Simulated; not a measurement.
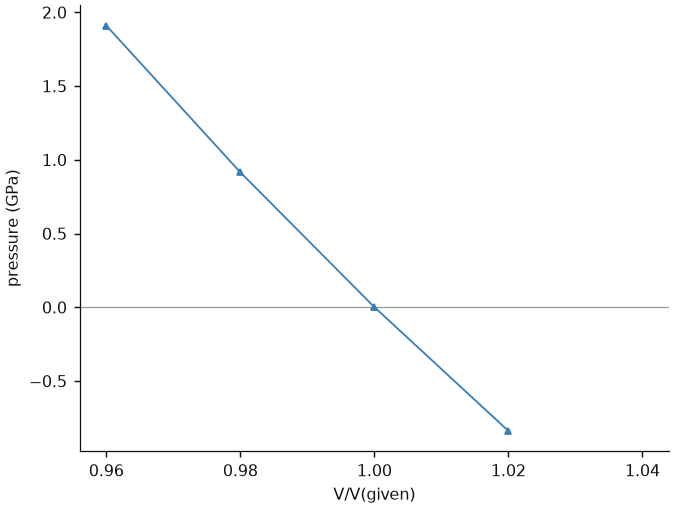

The plot gives the computed pressure against V/V(given) for S, space group Fd-3m (No. 227).

Cell as given: a = 4.096 Å, b = 4.096 Å, c = 4.096 Å, α = 60.00°, β = 60.00°, γ = 60.00°; 2 atoms.

How it was computed, with an electronic-structure code: periodic Kohn-Sham DFT of a crystal at fixed atoms, scaled to the stated factor times the given cell; pressure positive in compression. Level: PBE.

```
       setting            value
        method  frozen-core PAW
    relativity           scalar
        k mesh         12×12×12
   occupations      Fermi–Dirac
smearing width          0.05 eV
   wave cutoff           420 eV
       PAW set           soft_2
```

V(given) is 24.29 Å³/atom.

The point at V/V(given) 1.04 is left out of the plot. What does the calculation give there?

```
V/V(given)  pressure (GPa)
      1.04          -1.610
```

Time and hardware: 5 timed runs behind this (inputs of 2 atoms) took 1.3 to 11 s of wall time each (median 1.4 s), on one thread (processor not recorded). The program was a development build.
